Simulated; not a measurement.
## Run report: C, single-point calculation

The run: single-point calculation of C (P6₁22, 6 atoms in the cell). Method and program: DFT, PBE, plane waves, PAW, no spin polarisation.

The structure was made by a generator, so it may or may not be a known phase. Some settings of this run were made unusual or wrong on purpose. Figures and captions count atoms from 1; the log counts them from 0 in places.

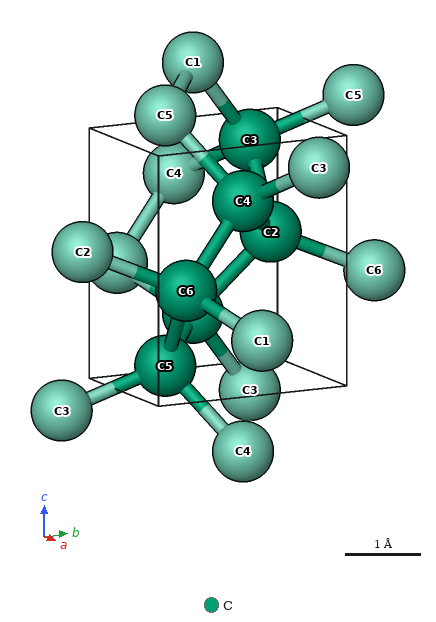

Figure 1. The structure as given in the input (ball-and-stick view of the cell of the calculation, seen slightly off an axis; neighbours outside the cell are drawn fainter; atoms are numbered from 1 in the order of the input). Near neighbours in the crystal (not all of them lie inside the picture): C has 4 C at 1.55 to 1.56 Å.

Outcome:

- outcome: converged
- space group (tolerance 0.01 Å): P6₁22 (178)
- electrons treated: 24
- free energy: −1502.0322 eV
- Fermi energy: 12.638 eV
- gap on the k-point mesh: 4.31 eV
- pressure: −10.51 GPa
- largest force (length of the vector): 0.032 eV/Å
- hardware: 1 thread of Arm Neoverse V1, 24 GiB of memory available, shared host
- wall time: 3.5 s
- peak memory: 0.29 GiB

Diagnosis:

This input holds a deliberate fault: a smearing of electronvolts (`scf.occupations`). So wide a smearing fills empty bands and washes out gaps and moments. The program still converged; that alone doesn't make its numbers results for the intended system.

The input:
```yaml
crystal:
  lattice:
    - [3.5715599029, 0.0, 0.0]
    - [-1.7857799515, 3.0930616071, 0.0]
    - [0.0, 0.0, 3.3769583018]
  atoms:
    - { symbol: C, position: [0.2325951568, 0.4651903135, 0.25] }
    - { symbol: C, position: [0.5348096865, 0.7674048432, 0.5833333333] }
    - { symbol: C, position: [0.2325951568, 0.7674048432, 0.9166666667] }
    - { symbol: C, position: [0.7674048432, 0.5348096865, 0.75] }
    - { symbol: C, position: [0.4651903135, 0.2325951568, 0.0833333333] }
    - { symbol: C, position: [0.7674048432, 0.2325951568, 0.4166666667] }
basis:
  ecutwfc: 420
kpoints:
  mp_grid: { grid: [6, 6, 8] }
hamiltonian:
  xc: pbe
scf:
  occupations: { method: methfessel_paxton, width: 5.0 }
  max_iter: 50
output:
  forces: true
  eigenvalues: true
  stress: true
```

Run as:
```bash
dft run input.yaml --threads 1 --pin off --max-ram 2560MiB --backend cpu --events-out ev --progress --plain --runs-dir out
```

Log:
```
band count auto-derived: 29 (N_el = 24.0; filled up to band 12; 18 by the electrons, moments and atoms)
Engine: dft, aarch64-unknown-linux-gnu
Pseudopotentials: kind: paw
Pseudopotential: C, paw, valence charge 4, recommended cutoff 420 eV (normal), C.paw
Functional definition: PBE
  parameter kappa = 0.804
  parameter beta = 0.06672455060314922
  exchange = pbe_x(kappa = kappa, mu = beta*pi^2/3)
  correlation = pbe_c(beta = beta)
Crystal: 6 atoms, lattice volume = 37.305 Å³
Basis set: ecut = 420 eV, 737 PW (Γ), exchange–correlation on 48×48×48 points (8 copies of the dense FFT grid, shifted against one another)
Bands: 29, of which v1, the nominal top of the filled ones, is band 12 counted from 1 (11 counted from 0)
Symmetry: 12 space group operations
Space group: P6122 (ITA 178), of the structure as read, at distance tolerance 3.3e-5 Å
k-points: 35 of 288 (time reversal used)
Non-local potential: C, projectors of the file, l = 0: 2, l = 1: 2, l = 2: 1
PAW form: soft (Blöchl's): semilocal exchange-correlation on the pseudo side does not see the compensation charge
PAW one-centre angular grid: C, 110 points (default); XC on 64 Gauss nodes
Initial density: superposition of atomic densities (neutral atoms: chi_scale 0, normalization atom), corrected by the library's trained network
Initial wavefunctions: pseudopotential atomic-orbital guess
Functional: x = pbe(κ = 0.804, μ = 0.2195149727645171), c = pbe(β = 0.06672455060314922)
SCF iter   1: F=—  HF=-1502.034289 eV  |F-HF|=—  |Δ(HF+E_count)|=         —  Δρ=7.81e-3  dr2=1.08e-2  ethr=1.77e-3  ⟨swp⟩=4.4  Hψ=4439  notcnv=0
preconditioner: auto → none  [insulator: Δε(μ)=4.305 eV  Ē_g=21.755 eV  σ=5.000 eV  W_gap=0.64  n_scr=8 (ndim 8)  ℏωp=29.8 eV  f_vac=0.000  D(μ)=0.42/eV (n_scr^D=0)  ε∞_Penn≈2.9]
SCF iter   2: F=—  HF=-1502.032147 eV  |F-HF|=—  |Δ(HF+E_count)|=   2.14e-3  S|Δr|=    0.00e0  Δρ=3.32e-3  dr2=1.53e-3  ethr=4.50e-5  ⟨swp⟩=1.0  Hψ=1301  notcnv=0
SCF iter   3: F=—  HF=-1502.032165 eV  |F-HF|=—  |Δ(HF+E_count)|=   1.79e-5  S|Δr|=    0.00e0  Δρ=4.56e-4  dr2=2.27e-5  ethr=6.37e-6  ⟨swp⟩=2.0  Hψ=1449  notcnv=0
SCF iter   4: F=—  HF=-1502.032207 eV  |F-HF|=—  |Δ(HF+E_count)|=   4.19e-5  S|Δr|=    0.00e0  Δρ=8.33e-5  dr2=6.20e-7  ethr=9.44e-8  ⟨swp⟩=2.3  Hψ=1784  notcnv=0
SCF iter   5: F=-1502.032208 eV  HF=-1502.032208 eV  |F-HF|=1.97e-9  |Δ(HF+E_count)|=   1.17e-6  S|Δr|=    0.00e0  Δρ=3.77e-6  dr2=3.16e-9  ethr=4.17e-10  ⟨swp⟩=5.4  Hψ=4030  notcnv=0
SCF 1 converged in 5 iterations: F = -1502.032208 eV  dr2 = 3.16e-9
  greatest PAW one-centre occupation: 0.650 electrons in one spin orbital (limit 2), on the C atom at site 4 (counted from 0), in its partial waves of l = 0
```

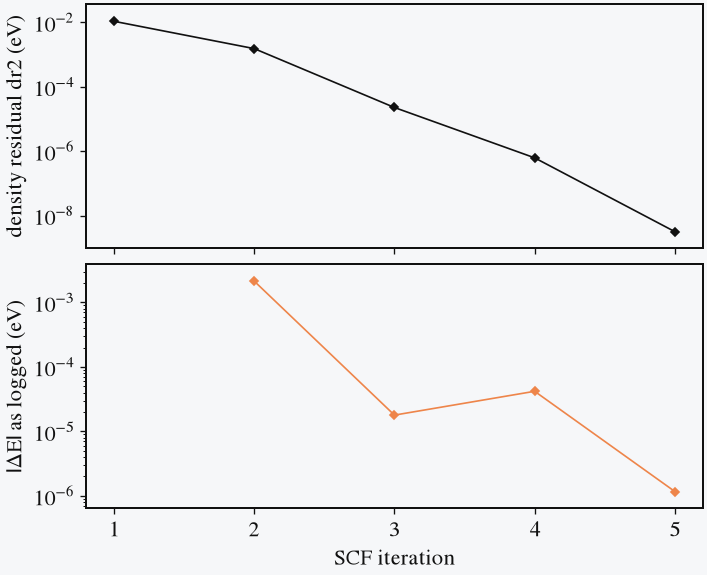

Figure 2. Convergence of the self-consistent field: density residual dr2 and size of the energy change against the SCF iteration. The residual falls at every step.

```
SCF converged after 5 iterations
Stability not checked: this state was not tested for a lower state beside it, because cold or Methfessel-Paxton smearing, or corrected tetrahedra, fill the levels in a way that the test cannot read (fill_not_monotonic; see scf.lower_state_search)
Free energy (F): -1502.032208 eV
Harris-Foulkes:  -1502.032208 eV  (|F-HF|=1.97e-9)
Internal energy: -1506.983286 eV  (E = F + TS)
E sigma→0 (E₀):  -1503.269977 eV
Entropy (-TS):   4.951078 eV (825.180 meV/atom)
Fermi energy:    12.637512 eV
Step filling:    the computed levels leave a gap of 4.3068 eV = 0.9 smearing widths at the electron count; against every level under it full and every level over it empty, smearing changes F+E_penalty+E_count by +2157.626 meV and its σ→0 estimate by +919.856 meV
--- Per-component energies (eV) ---
  E_band       = 69.333182
  E_kinetic    = 545.835416
  E_local      = -481.444284  (includes V_loc(G=0)·N_el)
  E_nonlocal   = 159.914521
  E_hartree    = 122.810048
  E_xc         = -291.312283
  E_vxc        = -361.475767  (∫ρ·V_xc dr)
  E_paw        = -594.648117  (= ΣΔE_a)
  E_vpaw       = -39.116440  (= ΣTr[D̂ρ^β])
  E_aug_tail   = 0.000053  (compensation charges beyond the density's cutoff)
  E_ewald      = -968.138638
  E_smearing   = 4.951078  (= −TS)
  E_closure    = 0.000000  (closes the sum)
  Σ components = -1502.032208   (vs F -1502.032208, Δ=0.00e0)
--- Forces (eV/Å), atoms counted from 1 ---
  atom   1  C      0.00000000    -0.03244473     0.00000000
  atom   2  C      0.02809796     0.01622236     0.00000000
  atom   3  C     -0.02809796     0.01622236    -0.00000000
  atom   4  C     -0.00000000     0.03244473     0.00000000
  atom   5  C     -0.02809796    -0.01622236     0.00000000
  atom   6  C      0.02809796    -0.01622236    -0.00000000
  max |Σ_I F_I| component: 1.80e-16 eV/Å
--- Stress (GPa, compression-positive) ---
      -11.509600       0.000000      -0.000000
        0.000000     -11.509600       0.000000
        0.000000       0.000000      -8.513568
  P = ⅓ Tr σ = -10.5109 GPa (-105.109 kbar)
--- Band table (eV; the first three rows and the last of 35) ---
  k-point 0: bands = ["-9.1701", "0.0124", "0.0124", "1.0282", "1.4359", "1.4359", "5.6593", "5.8999", "5.8999", "7.4036", "8.3459", "8.3459", "15.3939", "15.3939", "16.2222", "20.4390", "20.9107", "20.9107", "22.4398", "22.4398", "23.9149", "27.2860", "27.2860", "27.7082", "30.7280", "30.7280", "30.7983", "33.0986", "35.2777"]
  k-point 1: bands = ["-9.0109", "-1.8696", "1.1605", "1.5459", "1.5959", "1.7779", "5.6963", "5.7643", "6.0864", "7.0497", "7.1969", "8.9914", "14.1930", "16.0078", "17.1724", "20.3498", "20.4398", "20.9730", "22.1130", "24.4089", "24.7835", "26.2598", "27.6940", "27.8803", "30.4378", "30.4641", "30.9818", "33.1199", "35.1454"]
  k-point 2: bands = ["-8.5353", "-3.6744", "1.5500", "1.9128", "2.0104", "3.1124", "5.7415", "5.7814", "5.8901", "6.1705", "6.2081", "8.9035", "14.1491", "15.6005", "17.6335", "20.2918", "20.5186", "22.3428", "23.5851", "25.1414", "25.6357", "26.9044", "27.6156", "28.0103", "29.3629", "30.1248", "31.2803", "33.2103", "34.7635"]
  k-point 34: bands = ["-3.8766", "-3.8766", "-3.4873", "-3.4873", "0.5542", "0.5542", "7.7949", "7.7949", "8.4126", "8.4126", "9.0851", "9.0851", "19.6362", "19.6362", "20.8051", "20.8051", "21.1605", "21.1605", "22.4255", "22.4255", "22.7669", "22.7669", "26.1906", "26.1906", "28.8825", "28.8825", "31.8528", "31.8528", "32.9429"]
```
